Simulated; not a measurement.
Band-structure calculation, with input and output: BiTe (part 2 of 2)

BiTe (slab, 14 atoms in the cell); DFT PBE, scalar-relativistic, plane waves, PAW, no spin polarisation; cutoff 420 eV, 6×5×1 k-mesh, Gaussian smearing of 0.1 eV. It belongs to a series of runs on one base structure; here: bands of the relaxed slab.

Output, continued
```
  k-point 1: bands = ["-35.5215", "-35.5203", "-35.5203", "-35.5171", "-35.5150", "-35.5147", "-35.5080", "-35.4955", "-35.4955", "-35.4792", "-35.4784", "-35.4775", "-35.4775", "-35.4774", "-35.4774", "-35.3270", "-35.3270", "-35.3243", "-35.3243", "-35.2833", "-35.2833", "-35.2803", "-35.2803", "-35.2683", "-35.2683", "-35.2513", "-35.2513", "-35.2491", "-35.2491", "-35.2427", "-35.2427", "-35.2366", "-35.2366", "-35.2337", "-35.2336", "-21.5357", "-21.5272", "-21.4915", "-21.4744", "-21.4711", "-21.3765", "-21.3763", "-21.3623", "-21.3622", "-21.3567", "-21.3527", "-21.3432", "-21.3383", "-21.3380", "-21.3375", "-21.3279", "-21.3279", "-21.3265", "-21.3264", "-21.3200", "-21.3199", "-21.3160", "-21.3159", "-21.3145", "-21.3142", "-21.3048", "-21.3028", "-21.3013", "-21.3008", "-21.2631", "-21.2629", "-21.2411", "-21.2409", "-21.2380", "-21.2379", "-11.4174", "-10.9376", "-10.1444", "-10.0314", "-9.8131", "-9.5974", "-9.2623", "-9.0261", "-8.6542", "-8.5855", "-8.3401", "-8.1716", "-7.3042", "-6.7324", "-3.4097", "-3.1848", "-2.9638", "-2.9047", "-2.5197", "-2.3189", "-2.2388", "-2.1377", "-2.0575", "-1.4972", "-1.4165", "-1.2950", "-1.2775", "-1.0629", "-0.9571", "-0.6093", "-0.3669", "-0.2230", "0.0011", "0.0336", "0.2661", "1.6184", "1.6870", "1.7316", "1.9470", "2.5998", "2.8736", "3.1583", "3.2165", "3.7622", "3.9644", "4.0312", "4.3227", "4.3453", "4.6812", "4.7406", "4.8385", "5.0589", "5.2317", "5.2585", "5.3651", "5.4378", "5.4795", "5.6906", "5.8913", "5.9129", "5.9707", "6.1740", "6.3418", "6.3742", "6.6016", "6.7417", "6.9784", "7.0151", "7.1764", "7.2816", "7.4697", "7.6228", "7.7604"]
  k-point 2: bands = ["-35.5215", "-35.5203", "-35.5203", "-35.5171", "-35.5150", "-35.5147", "-35.5080", "-35.4955", "-35.4955", "-35.4792", "-35.4784", "-35.4775", "-35.4774", "-35.4774", "-35.4774", "-35.3270", "-35.3270", "-35.3243", "-35.3243", "-35.2833", "-35.2833", "-35.2803", "-35.2803", "-35.2683", "-35.2683", "-35.2513", "-35.2513", "-35.2491", "-35.2491", "-35.2427", "-35.2427", "-35.2366", "-35.2366", "-35.2337", "-35.2336", "-21.5358", "-21.5272", "-21.4915", "-21.4744", "-21.4711", "-21.3768", "-21.3766", "-21.3623", "-21.3622", "-21.3569", "-21.3528", "-21.3432", "-21.3384", "-21.3373", "-21.3368", "-21.3281", "-21.3280", "-21.3266", "-21.3266", "-21.3198", "-21.3197", "-21.3160", "-21.3160", "-21.3146", "-21.3142", "-21.3049", "-21.3029", "-21.3012", "-21.3008", "-21.2630", "-21.2628", "-21.2411", "-21.2409", "-21.2379", "-21.2378", "-11.1982", "-10.8712", "-10.4738", "-10.1873", "-9.9674", "-9.7604", "-9.3162", "-8.9767", "-8.3772", "-8.3102", "-8.1717", "-7.8922", "-7.4118", "-7.1122", "-3.5748", "-3.1291", "-3.0666", "-2.5325", "-2.2257", "-2.1307", "-1.9336", "-1.8570", "-1.7787", "-1.7126", "-1.6369", "-1.5063", "-1.4068", "-1.2458", "-1.1421", "-0.8820", "-0.7303", "-0.6657", "0.0089", "0.2189", "0.3578", "1.3168", "1.5065", "1.7713", "2.2877", "2.7377", "3.1567", "3.3634", "3.5436", "3.6966", "4.0395", "4.1749", "4.3668", "4.4111", "4.4928", "4.5966", "4.8153", "4.8951", "4.9142", "5.0673", "5.1377", "5.2970", "5.4814", "5.5369", "5.7574", "5.7964", "5.8955", "6.0186", "6.2684", "6.3338", "6.4996", "6.5750", "6.8617", "6.9972", "7.1059", "7.2238", "7.3583", "7.7739", "8.1348"]
  k-point 15: bands = ["-35.5215", "-35.5203", "-35.5203", "-35.5171", "-35.5148", "-35.5148", "-35.5080", "-35.4955", "-35.4955", "-35.4791", "-35.4783", "-35.4775", "-35.4775", "-35.4774", "-35.4773", "-35.3269", "-35.3269", "-35.3243", "-35.3243", "-35.2832", "-35.2832", "-35.2803", "-35.2803", "-35.2683", "-35.2683", "-35.2513", "-35.2513", "-35.2491", "-35.2491", "-35.2427", "-35.2427", "-35.2366", "-35.2366", "-35.2337", "-35.2336", "-21.5357", "-21.5272", "-21.4916", "-21.4742", "-21.4712", "-21.3754", "-21.3753", "-21.3619", "-21.3619", "-21.3559", "-21.3556", "-21.3420", "-21.3419", "-21.3368", "-21.3364", "-21.3279", "-21.3279", "-21.3250", "-21.3250", "-21.3216", "-21.3216", "-21.3154", "-21.3153", "-21.3151", "-21.3149", "-21.3041", "-21.3040", "-21.3015", "-21.3014", "-21.2630", "-21.2629", "-21.2412", "-21.2411", "-21.2379", "-21.2379", "-10.7814", "-10.5724", "-10.3027", "-10.1712", "-9.7521", "-9.5007", "-9.4312", "-9.2486", "-9.1743", "-8.9585", "-8.4645", "-8.3213", "-8.0699", "-7.7314", "-2.6272", "-2.4347", "-2.1742", "-2.0459", "-1.7323", "-1.5230", "-1.3877", "-1.1408", "-0.9207", "-0.7412", "-0.6330", "-0.5850", "-0.5457", "-0.4180", "-0.2814", "-0.1768", "-0.0558", "0.0903", "0.1220", "0.2121", "0.2647", "1.1637", "1.2920", "1.3439", "1.4105", "1.4985", "1.7678", "1.8438", "1.9510", "2.0877", "2.1486", "2.3346", "2.3976", "2.4906", "3.1116", "3.2879", "3.6250", "3.7614", "4.1860", "4.3197", "4.5113", "4.8658", "5.8068", "6.1687", "6.3360", "6.4432", "6.5349", "6.7786", "6.9999", "7.1039", "7.1934", "7.2625", "7.3555", "7.4826", "7.5222", "7.6189", "7.7631", "7.8189", "7.9801"]
--- Löwdin populations: 14 sites ---
  site symbol       q [e]
     0     Bi     14.8690
     1     Te     16.0932
     2     Bi     14.8828
     3     Te     16.0961
     4     Bi     14.8824
     5     Te     16.0443
     6     Bi     14.7668
     7     Te     16.0023
     8     Bi     14.8824
     9     Te     16.0443
    10     Bi     14.8828
    11     Te     16.0961
    12     Bi     14.8690
    13     Te     16.0932
  spilling = 0.002284 (of n_electrons = 217.000000)
```

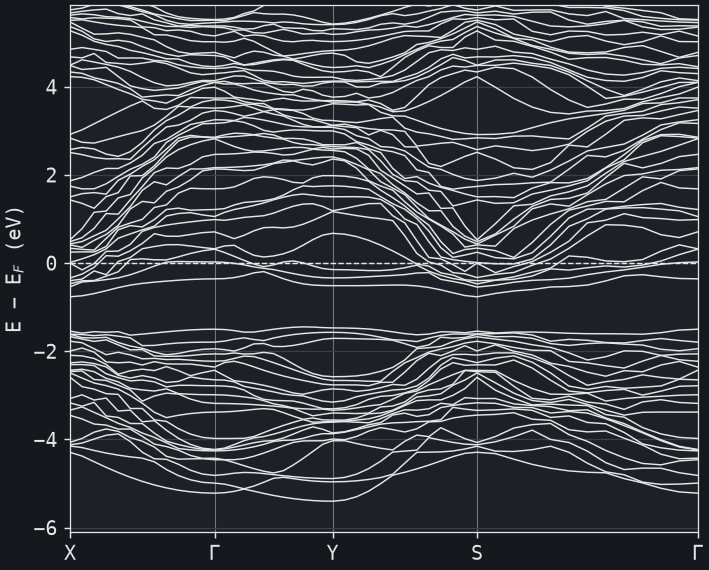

Figure 1. Band structure along X–Γ–Y–S–Γ, with energies from the Fermi level. Bands cross the Fermi level: a metal at this level of theory.

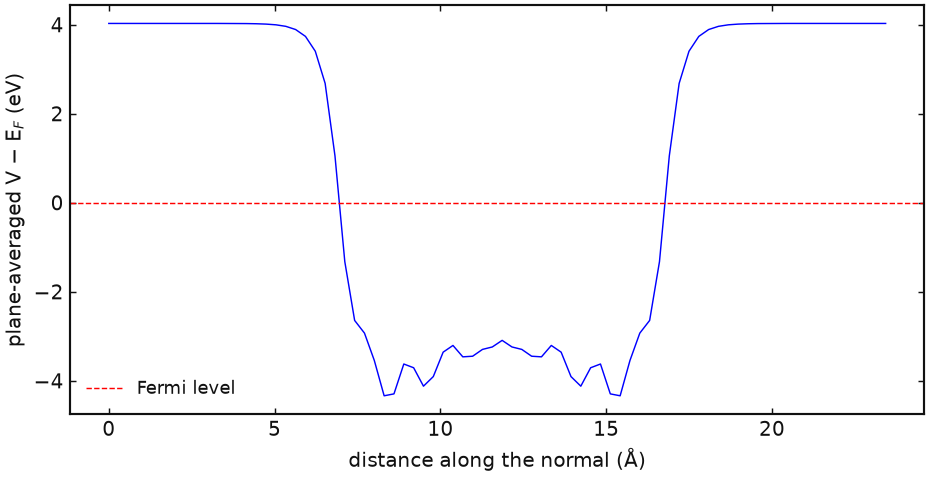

Figure 2. Plane average of the electrostatic potential energy of an electron across the cell, from the Fermi level. The vacuum level lies 4.03 eV above the Fermi level.

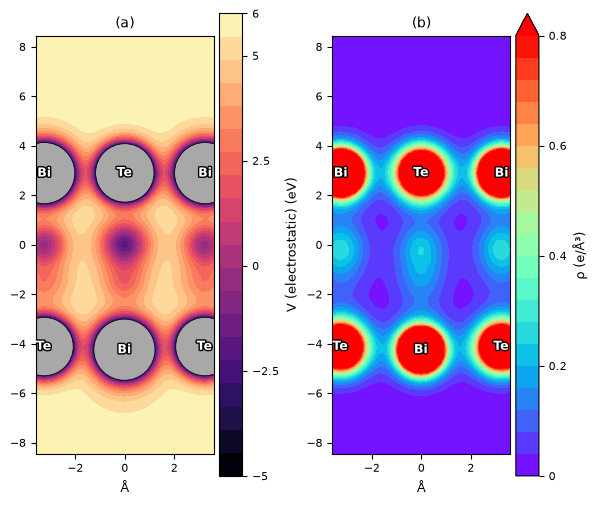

Figure 3. (a) electrostatic potential (local pseudopotential plus Hartree) felt by an electron; (b) valence charge density (pseudo) on the (010) plane of the calculation cell, a cut from vacuum to vacuum. Grey discs, where drawn, cover atomic cores. The section cuts through Bi and Te sites. Bi–Te (3.25 Å): the density is about 0.21 e/Å³ at the midpoint. The density dies away to nearly zero in the vacuum. The plotted fields are those of the smooth pseudo-waves, so they aren't physical inside the PAW spheres.

The run was set up as follows.

The input
```yaml
crystal:
  lattice:
    - [6.5023883291, 0.0, 0.0]
    - [-3.2511941646, 7.26989116, 0.0]
    - [0.0, 0.0, 23.723869392]
  atoms:
    - { symbol: Bi, position: [0.1972818357, 0.3968196499, 0.3211353994] }
    - { symbol: Te, position: [0.7033159862, 0.4080981776, 0.3264716311] }
    - { symbol: Bi, position: [0.8934288105, 0.7881336368, 0.3780227126] }
    - { symbol: Te, position: [0.3886561121, 0.7802151163, 0.3777041978] }
    - { symbol: Bi, position: [0.5972676262, 0.1953372286, 0.4374940131] }
    - { symbol: Te, position: [0.1056086555, 0.2124200287, 0.4347571812] }
    - { symbol: Bi, position: [0.2999999047, 0.6000000615, 0.4999999911] }
    - { symbol: Te, position: [0.799999832, 0.6000000253, 0.4999999925] }
    - { symbol: Bi, position: [0.0027323583, 0.0046626089, 0.5625059792] }
    - { symbol: Te, position: [0.4943913998, -0.0124198761, 0.5652428376] }
    - { symbol: Bi, position: [0.706571182, 0.411866411, 0.6219773235] }
    - { symbol: Te, position: [0.2113435945, 0.4197847647, 0.6222957557] }
    - { symbol: Bi, position: [0.4027181003, 0.8031801996, 0.6788645939] }
    - { symbol: Te, position: [0.8966846023, 0.7919019672, 0.6735283912] }
basis:
  ecutwfc: 420
kpoints:
  mp_grid: { grid: [6, 5, 1] }
  band_path:
    path: [[0.5, 0, 0], [0, 0, 0], [0, 0.5, 0], [0.5, 0.5, 0], [0, 0, 0]]
    npoints: 12
hamiltonian:
  xc: pbe
scf:
  occupations: { method: gaussian, width: 0.1 }
  n_extra_bands: 34
output:
  forces: true
  eigenvalues: true
  populations: true
  fatbands: true
  write_density: true
  write_potential: true
  elf: true
  volumetric_format: npy
efield:
  axis: 3
  dipole_correction: true
  ramp_width: 0.04
```

Command:
```bash
dft run input.yaml --threads 8 --pin off --max-ram 15360MiB --backend cpu --events-out ev --progress --plain --runs-dir out
```

Results in brief

```csv
quantity,value
outcome,converged
electrons treated,217
free energy,−135635.2323 eV
"work function, top face",4.03 eV
"work function, bottom face",4.03 eV
Fermi energy,1.807 eV
gap on the k-point mesh,none (metallic)
work function (upper face),4.03 eV
largest force (length of the vector),0.010 eV/Å
hardware,"8 threads of Arm Neoverse V2, 24 GiB of memory available, shared host"
wall time,4.3 min (CPU time 34 min)
peak memory,9.4 GiB
```

Warnings of the run: the exchange-correlation potential is rough where the density is thin. Spin–orbit coupling is left out, which matters for Bi.
